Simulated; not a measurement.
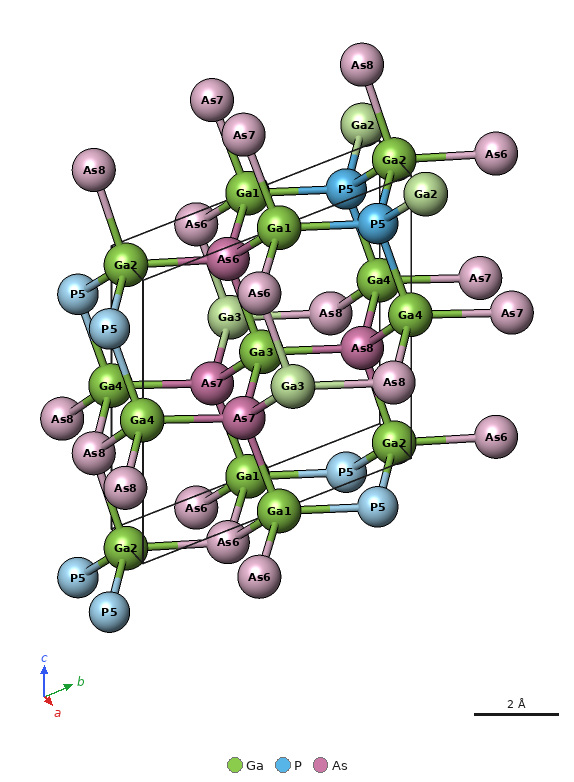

**Figure 1.** The input geometry (ball-and-stick view of the cell of the calculation, seen slightly off an axis; neighbours outside the cell are drawn fainter; atoms are numbered from 1 in the order of the input). An atom can appear more than once, as a periodic image. Near neighbours in the periodic cell (some may lie outside the picture): Ga has 3 As at 2.48 Å and 1 P at 2.41 Å; Ga has 2 As at 2.49 Å and 2 P at 2.43 Å; Ga has 4 As at 2.46 Å; P has 4 Ga at 2.41 to 2.43 Å; As has 4 Ga at 2.46 to 2.49 Å.

# Run report: Ga₄As₃P, band-structure calculation

The run: band-structure calculation of Ga₄As₃P (8 atoms in the cell). Method and program: DFT PBE, scalar-relativistic, plane waves, PAW, no spin polarisation.

The structure was made by a generator, so it may or may not be a known phase. Figures and captions count atoms from 1; the log counts them from 0 in places.

**The input**
```yaml
crystal:
  lattice:
    - [4.0191007, 0.0, 0.0]
    - [0.0, 4.0191657, 5.6854286]
    - [0.0, -4.0191657, 5.6854286]
  atoms:
    - { symbol: Ga, position: [0.0, 0.507654, 0.996992] }
    - { symbol: Ga, position: [0.5, 0.995261, 0.995261] }
    - { symbol: Ga, position: [0.5, 0.500264, 0.500264] }
    - { symbol: Ga, position: [0.0, 0.996992, 0.507654] }
    - { symbol: P, position: [0.0, 0.874994, 0.874994] }
    - { symbol: As, position: [0.5, 0.374842, 0.875212] }
    - { symbol: As, position: [0.0, 0.374782, 0.374782] }
    - { symbol: As, position: [0.5, 0.875212, 0.374842] }
basis:
  ecutwfc: 420
kpoints:
  mp_grid: { grid: [10, 6, 6] }
  band_path:
    path:
      - [[0.0, 0.0, 0.0], [0.0, 0.5, 0.5], [0.0, 0.62506463, 0.37493537]]
      - [[0.0, 0.37493537, -0.37493537], [0.0, 0.0, 0.0], [0.5, 0.0, 0.0], [0.5, 0.37493537, -0.37493537]]
      - [[0.5, 0.62506463, 0.37493537], [0.5, 0.5, 0.5], [0.0, 0.5, 0.5]]
      - [[0.0, 0.0, 0.0], [0.0, 0.5, 0.0], [0.5, 0.5, 0.0], [0.5, 0.0, 0.0], [0.5, 0.5, 0.5]]
    npoints: 14
hamiltonian:
  xc: pbe
scf:
  occupations: { method: gaussian, width: 0.02 }
  n_extra_bands: 20
output:
  forces: true
  stress: true
  eigenvalues: true
  populations: true
  dos: { projected: true, de: 0.02, nscf_kmesh: { grid: [15, 9, 9] } }
  bader: true
  write_density: true
  write_potential: true
  elf: true
  volumetric_format: npy
```

Machine: 4 threads of Arm Neoverse V1, 24 GiB of memory available, shared host.

Launched with:
```bash
dft run input.yaml --threads 4 --pin off --max-ram 8192MiB --backend cpu --events-out ev --progress --plain --runs-dir out
```

**Output**
```
scf.n_extra_bands = 20 over 51 filled bands (N_el = 102.0): the run solves 71 bands
Engine: dft, aarch64-unknown-linux-gnu
Pseudopotentials: kind: paw
Pseudopotential: Ga, paw, valence charge 13, recommended cutoff 420 eV (normal), Ga.paw
Pseudopotential: P, paw, valence charge 5, recommended cutoff 420 eV (normal), P.paw
Pseudopotential: As, paw, valence charge 15, recommended cutoff 420 eV (normal), As.paw
Functional definition: PBE
  parameter kappa = 0.804
  parameter beta = 0.06672455060314922
  exchange = pbe_x(kappa = kappa, mu = beta*pi^2/3)
  correlation = pbe_c(beta = beta)
Crystal: 8 atoms, lattice volume = 183.678 Å³
Basis set: ecut = 420 eV, 3599 PW (Γ), exchange–correlation on 54×96×96 points (8 copies of the dense FFT grid, shifted against one another)
Bands: 71, of which v1, the nominal top of the filled ones, is band 51 counted from 1 (50 counted from 0)
Symmetry: 4 space group operations
Space group: Amm2 (ITA 38), of the structure as read, at distance tolerance 5.7e-5 Å
k-points: 78 of 360 (time reversal used)
Non-local potential: Ga, projectors of the file, l = 0: 2, l = 1: 2, l = 2: 3, l = 3: 1
Non-local potential: P, projectors of the file, l = 0: 2, l = 1: 2, l = 2: 2
Non-local potential: As, projectors of the file, l = 0: 2, l = 1: 2, l = 2: 3, l = 3: 1
PAW form: soft (Blöchl's): semilocal exchange-correlation on the pseudo side does not see the compensation charge
PAW one-centre angular grid: Ga, 590 points (default); XC on 64 Gauss nodes
PAW one-centre angular grid: P, 110 points (default); XC on 64 Gauss nodes
PAW one-centre angular grid: As, 590 points (default); XC on 64 Gauss nodes
Initial density: superposition of atomic densities (neutral atoms: chi_scale 0, normalization atom), corrected by the library's trained network
Initial wavefunctions: pseudopotential atomic-orbital guess
Functional: x = pbe(κ = 0.804, μ = 0.2195149727645171), c = pbe(β = 0.06672455060314922)
SCF iter   1: F=—  HF=-30459.085914 eV  |F-HF|=—  |Δ(HF+E_count)|=         —  Δρ=1.81e-3  dr2=1.04e-2  ethr=1.77e-3  ⟨swp⟩=6.6  Hψ=22266  notcnv=0  defer=80
preconditioner: auto → Resta (q_TF=auto, 2.474 Å⁻¹)  ε∞=3.1  [insulator: Δε(μ)=0.437 eV  Ē_g=16.120 eV  σ=0.020 eV  W_gap=1.00  n_scr=56 (ndim 8)  ℏωp=23.2 eV  f_vac=0.077  D(μ)=0.00/eV (n_scr^D=0)  ε∞_Penn≈3.1]
SCF iter   2: F=—  HF=-30459.080890 eV  |F-HF|=—  |Δ(HF+E_count)|=   5.02e-3  Δρ=1.02e-3  dr2=2.50e-3  ethr=1.02e-5  ⟨swp⟩=2.2  Hψ=9655  notcnv=0  defer=1126
SCF iter   3: F=—  HF=-30459.080685 eV  |F-HF|=—  |Δ(HF+E_count)|=   2.05e-4  Δρ=4.53e-4  dr2=6.09e-4  ethr=2.45e-6  ⟨swp⟩=2.0  Hψ=7395  notcnv=0  defer=1126
SCF iter   4: F=—  HF=-30459.080745 eV  |F-HF|=—  |Δ(HF+E_count)|=   5.95e-5  Δρ=1.84e-4  dr2=8.78e-5  ethr=5.97e-7  ⟨swp⟩=2.0  Hψ=7220  notcnv=0  defer=1126
SCF iter   5: F=—  HF=-30459.080821 eV  |F-HF|=—  |Δ(HF+E_count)|=   7.60e-5  Δρ=4.81e-5  dr2=4.81e-6  ethr=8.61e-8  ⟨swp⟩=2.0  Hψ=7220  notcnv=0  defer=1126
SCF iter   6: F=—  HF=-30459.080827 eV  |F-HF|=—  |Δ(HF+E_count)|=   6.20e-6  Δρ=1.38e-5  dr2=4.48e-7  ethr=4.71e-9  ⟨swp⟩=2.8  Hψ=8570  notcnv=0  defer=1126
SCF iter   7: F=-30459.080827 eV  HF=-30459.080827 eV  |F-HF|=1.15e-8  |Δ(HF+E_count)|=   4.00e-7  Δρ=5.07e-6  dr2=5.14e-8  ethr=9.80e-11  ⟨swp⟩=14.9  Hψ=44688  notcnv=0
SCF 1 converged in 7 iterations: F = -30459.080827 eV  dr2 = 5.14e-8
  Residual-converged pass: ⟨swp⟩=1.0  Hψ=5852  notcnv=0  max |occ|·‖R‖ = 7.0e-9 eV (tolerance 1.0e-8 eV)  dr2=5.14e-8  dr2_onsite=6.40e-8  max |Δocc| = 5.8e-63
  greatest PAW one-centre occupation: 0.999 electrons in one spin orbital (limit 2), on the As atom at site 6 (counted from 0), in its partial waves of l = 2
```

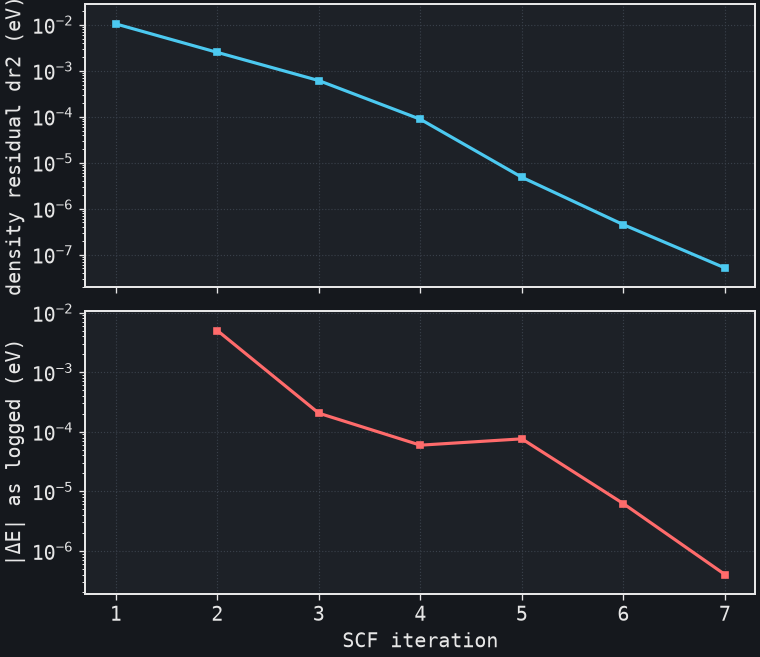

**Figure 2.** Convergence of the self-consistent field: density residual dr2 and size of the energy change against the SCF iteration. The residual falls at every step.

```
NSCF: frozen V_eff on 158 k-points
NSCF: frozen V_eff on 200 k-points
SCF converged after 7 iterations
Free energy (F): -30459.080827 eV
Harris-Foulkes:  -30459.080827 eV  (|F-HF|=1.15e-8)
Internal energy: -30459.080827 eV  (E = F + TS)
E sigma→0 (E₀):  -30459.080827 eV
Fermi energy:    7.638820 eV
--- Per-component energies (eV) ---
  E_band       = -1046.074063
  E_kinetic    = 839.790527
  E_local      = -14514.074260  (includes V_loc(G=0)·N_el)
  E_nonlocal   = -278.537038
  E_hartree    = 7197.027292
  E_xc         = -573.732334
  E_vxc        = -528.214587  (∫ρ·V_xc dr)
  E_paw        = -14031.893749  (= ΣΔE_a)
  E_vpaw       = -959.102942  (= ΣTr[D̂ρ^β])
  E_aug_tail   = -0.000414  (compensation charges beyond the density's cutoff)
  E_ewald      = -9097.660851
  E_smearing   = -0.000000  (= −TS)
  E_closure    = -0.000000  (closes the sum)
  Σ components = -30459.080827   (vs F -30459.080827, Δ=0.00e0)
--- Forces (eV/Å), atoms counted from 1 ---
  atom   1  Ga    -0.00000000    -0.00260607    -0.00522612
  atom   2  Ga     0.00000000     0.00000000    -0.00388791
  atom   3  Ga     0.00000000     0.00000000    -0.00339122
  atom   4  Ga    -0.00000000     0.00260607    -0.00522612
  atom   5  P      0.00000000     0.00000000     0.00656871
  atom   6  As     0.00000000     0.00029304     0.00405276
  atom   7  As     0.00000000     0.00000000     0.00305059
  atom   8  As     0.00000000    -0.00029304     0.00405276
  max |Σ_I F_I| component: 6.56e-6 eV/Å
--- Stress (GPa, compression-positive) ---
       -0.015897       0.000000       0.000000
        0.000000       0.026968       0.000000
        0.000000       0.000000       0.001388
  P = ⅓ Tr σ = 0.0042 GPa (0.042 kbar)
--- Band table (eV; the first three rows and the last of 78) ---
  k-point 0: bands = ["-27.6324", "-27.6320", "-27.6313", "-27.6313", "-27.6287", "-27.6278", "-27.6235", "-27.6231", "-27.6202", "-27.6199", "-27.6001", "-27.5982", "-27.5956", "-27.5906", "-27.5882", "-7.4169", "-7.3941", "-7.3466", "-7.3458", "-7.3091", "-7.3002", "-7.2980", "-7.2927", "-7.2638", "-7.2637", "-7.2583", "-7.2239", "-7.2164", "-7.2152", "-7.2116", "-7.2058", "-7.1902", "-7.1716", "-7.1337", "-7.1256", "-4.9989", "-3.3633", "-3.2216", "-2.5517", "0.7573", "0.9073", "1.0351", "4.8100", "4.8268", "6.1434", "6.2505", "6.2972", "6.4483", "7.3853", "7.3964", "7.4175", "7.8601", "8.4004", "8.4111", "8.9633", "9.0956", "11.1114", "11.1448", "11.1464", "11.9387", "11.9732", "12.0796", "12.1476", "15.0738", "15.0745", "15.3162", "17.2144", "17.2300", "17.2587", "17.2721", "17.4920"]
  k-point 1: bands = ["-27.6324", "-27.6320", "-27.6313", "-27.6313", "-27.6287", "-27.6278", "-27.6235", "-27.6231", "-27.6202", "-27.6199", "-27.6001", "-27.5982", "-27.5956", "-27.5906", "-27.5882", "-7.4153", "-7.3931", "-7.3453", "-7.3449", "-7.3092", "-7.3012", "-7.2974", "-7.2919", "-7.2660", "-7.2637", "-7.2587", "-7.2233", "-7.2162", "-7.2158", "-7.2123", "-7.2064", "-7.1917", "-7.1722", "-7.1339", "-7.1257", "-4.9205", "-3.4948", "-3.2409", "-2.6251", "0.8850", "1.0314", "1.3206", "4.6052", "4.8802", "5.7103", "6.0784", "6.2303", "6.3219", "6.4294", "7.2900", "7.3135", "8.4300", "8.6963", "8.9981", "9.0904", "9.5579", "11.2693", "11.2735", "11.3054", "11.8213", "12.0441", "12.1011", "12.3272", "15.0545", "15.3565", "15.5549", "16.4144", "16.5873", "16.7629", "16.8338", "16.9379"]
  k-point 2: bands = ["-27.6323", "-27.6321", "-27.6313", "-27.6313", "-27.6285", "-27.6280", "-27.6234", "-27.6232", "-27.6201", "-27.6200", "-27.6001", "-27.5982", "-27.5956", "-27.5906", "-27.5882", "-7.4120", "-7.3911", "-7.3443", "-7.3416", "-7.3095", "-7.3022", "-7.2960", "-7.2908", "-7.2709", "-7.2643", "-7.2590", "-7.2220", "-7.2183", "-7.2141", "-7.2133", "-7.2082", "-7.1950", "-7.1735", "-7.1344", "-7.1261", "-4.6926", "-3.8888", "-3.1659", "-2.7929", "1.1351", "1.2246", "2.1828", "4.2564", "4.7282", "4.9234", "5.0773", "5.8150", "6.4550", "6.5175", "7.0573", "7.0743", "8.5841", "9.0177", "9.3033", "9.7287", "10.7043", "11.6180", "11.6628", "11.7689", "12.0618", "12.0925", "12.1158", "13.1020", "14.2382", "14.5223", "14.9665", "15.4681", "16.2304", "16.3224", "16.3733", "16.4097"]
  k-point 77: bands = ["-27.6322", "-27.6317", "-27.6317", "-27.6317", "-27.6281", "-27.6270", "-27.6230", "-27.6227", "-27.6205", "-27.6202", "-27.5993", "-27.5981", "-27.5960", "-27.5909", "-27.5876", "-7.4181", "-7.4109", "-7.3745", "-7.3354", "-7.3153", "-7.3078", "-7.2966", "-7.2878", "-7.2774", "-7.2585", "-7.2396", "-7.2262", "-7.2164", "-7.2161", "-7.2082", "-7.1963", "-7.1811", "-7.1761", "-7.1346", "-7.1253", "-3.3637", "-3.2378", "-2.6573", "-2.4534", "0.7373", "0.7662", "0.9449", "1.0285", "4.7559", "4.8205", "4.8346", "4.9012", "6.1660", "6.3112", "6.3159", "6.4455", "8.3734", "8.4188", "8.8299", "9.0911", "9.0938", "9.1138", "11.9073", "11.9940", "12.0687", "12.1385", "15.0598", "15.2826", "17.0417", "17.0599", "17.2364", "17.4867", "17.4999", "17.6589", "18.0018", "18.2216"]
--- Löwdin populations: 8 sites ---
  site symbol       q [e]
     0     Ga     12.9428
     1     Ga     12.9315
     2     Ga     12.9533
     3     Ga     12.9428
     4      P      5.0060
     5     As     15.0177
     6     As     15.0180
     7     As     15.0177
  spilling = 0.001668 (of n_electrons = 102.000000)
--- Bader charges: 8 sites ---
  site symbol  charge [e]  shift [e]
     0     Ga      0.7160     0.0002
     1     Ga      0.7585     0.0002
     2     Ga      0.6720     0.0003
     3     Ga      0.7160     0.0002
     4      P     -0.8197     0.0005
     5     As     -0.6804     0.0001
     6     As     -0.6821     0.0002
     7     As     -0.6804     0.0001
  estimated error of the sums over rays = 5.1e-4 e
```

**File bader_charges.tsv**
```
# site	symbol	x_ang	y_ang	z_ang	partial_charge_e	electrons	volume_ang3	relative_density_drop	shared_charge_e	partial_wave_shift_e
# quadrature_error_electrons = 5.1e-4
0	Ga	0.0000	-1.9667	8.5546	0.71604	30.28396	17.33	-	0.71604	0.00021
1	Ga	2.0096	0.0000	11.3170	0.75852	30.24148	17.30	-	0.75852	0.00016
2	Ga	2.0096	0.0000	5.6884	0.67197	30.32803	17.38	-	0.67197	0.00030
3	Ga	0.0000	1.9667	8.5546	0.71605	30.28395	17.33	-	0.71605	0.00021
4	P	0.0000	0.0000	9.9494	-0.81967	15.81967	27.41	-	-0.81967	0.00047
5	As	2.0096	-2.0111	7.1071	-0.68042	33.68042	29.03	-	-0.68042	0.00011
6	As	0.0000	0.0000	4.2616	-0.68207	33.68207	28.87	-	-0.68207	0.00017
7	As	2.0096	2.0111	7.1071	-0.68041	33.68041	29.03	-	-0.68041	0.00011
```

**File populations.tsv**
```
# site	symbol	l	j	q
# orbitals = lowdin
# n_electrons = 102.000000
# spilling = 0.001668
0	Ga	0_4S	-	1.135819
0	Ga	1_4P	-	1.819194
0	Ga	2_3D	-	9.987821
1	Ga	0_4S	-	1.138764
1	Ga	1_4P	-	1.804576
1	Ga	2_3D	-	9.988186
2	Ga	0_4S	-	1.133988
2	Ga	1_4P	-	1.831707
2	Ga	2_3D	-	9.987578
3	Ga	0_4S	-	1.135819
3	Ga	1_4P	-	1.819194
3	Ga	2_3D	-	9.987821
4	P	0_3S	-	1.376285
4	P	1_3P	-	3.629717
5	As	0_4S	-	1.481573
5	As	1_4P	-	3.538986
5	As	2_3D	-	9.997158
6	As	0_4S	-	1.479539
6	As	1_4P	-	3.541353
6	As	2_3D	-	9.997115
7	As	0_4S	-	1.481573
7	As	1_4P	-	3.538986
7	As	2_3D	-	9.997158
```

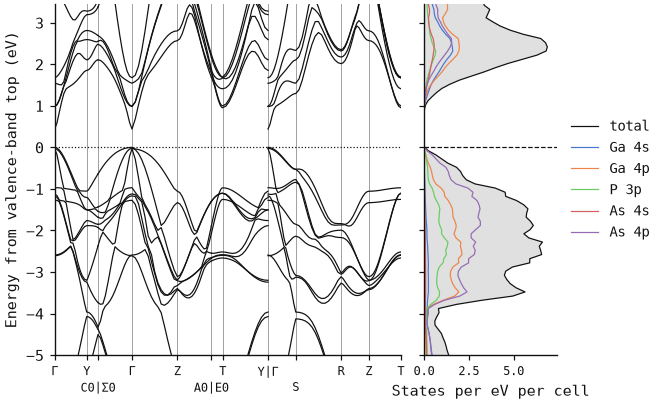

**Figure 3.** Band structure along Γ–Y–C0|Σ0–Γ–Z–A0|E0–T–Y|Γ–S–R–Z–T and density of states (projected on Löwdin-orthogonalised atomic shells), with energies from the valence-band top. There is a gap of 0.44 eV on this path, direct, at Γ.

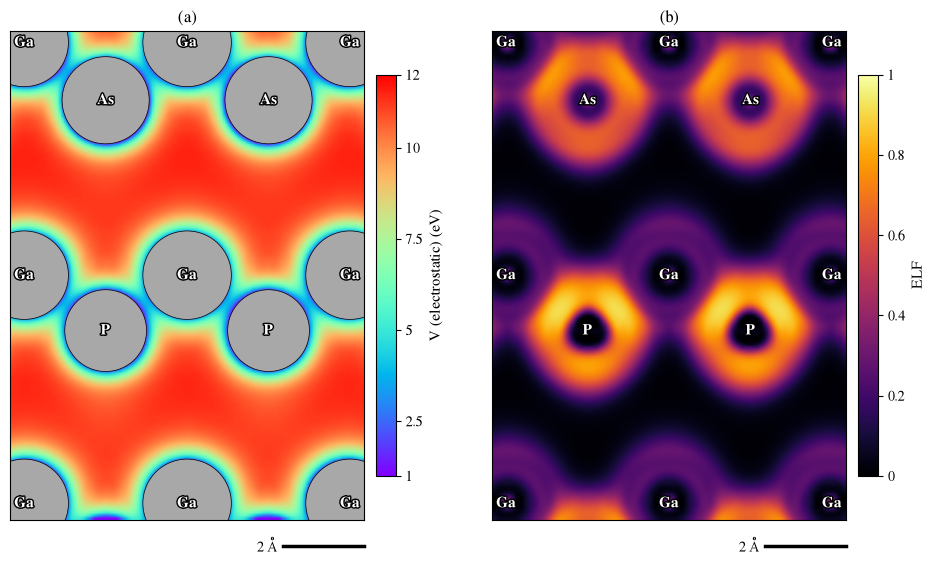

**Figure 4.** (a) electrostatic potential (local pseudopotential plus Hartree) felt by an electron; (b) electron localisation function on the (010) plane of the conventional cell. Grey discs, where drawn, cover atomic cores. Ga–P (2.43 Å): the ELF is about 0.75 at the midpoint. Ga–As (2.46 Å): the ELF peaks at about 0.80 between the atoms, which marks a shared electron pair. Outside the cores the potential energy rises away from the atoms and is highest about 2.4 Å from the nearest atoms; outside the discs it spans about 10 eV, and its zero is arbitrary. In a PAW calculation such maps are meaningful between the atoms, not at the nuclei.

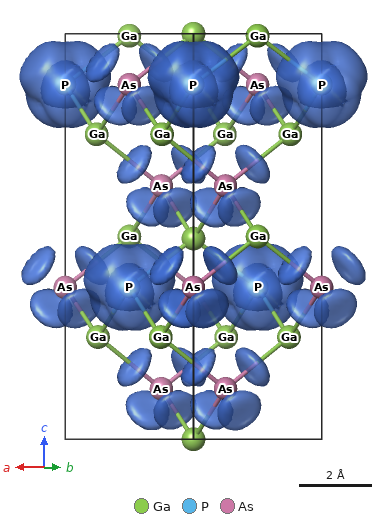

**Figure 5.** Isosurface of the electron localisation function at 0.7 (blue), seen along [110]. Core shells and regions of very low density are left out. Sticks mark near contacts. The outline is the cell set on symmetry axes. Values along some short contacts: Ga–P (2.41 Å): the ELF is about 0.75 at the midpoint.

**Key numbers**

```json
{"quantity": "outcome", "value": "converged"}
{"quantity": "space group (tolerance 0.01 Å)", "value": "Amm2 (38)"}
{"quantity": "electrons treated", "value": "102"}
{"quantity": "free energy", "value": "−30459.0808 eV"}
{"quantity": "Fermi energy", "value": "7.639 eV"}
{"quantity": "gap on the k-point mesh", "value": "0.44 eV"}
{"quantity": "gap on the band path", "value": "0.44 eV"}
{"quantity": "pressure", "value": "0.00 GPa"}
{"quantity": "largest force (length of the vector)", "value": "0.007 eV/Å"}
{"quantity": "wall time", "value": "3.1 min (CPU time 12 min)"}
{"quantity": "peak memory", "value": "1.8 GiB"}
```
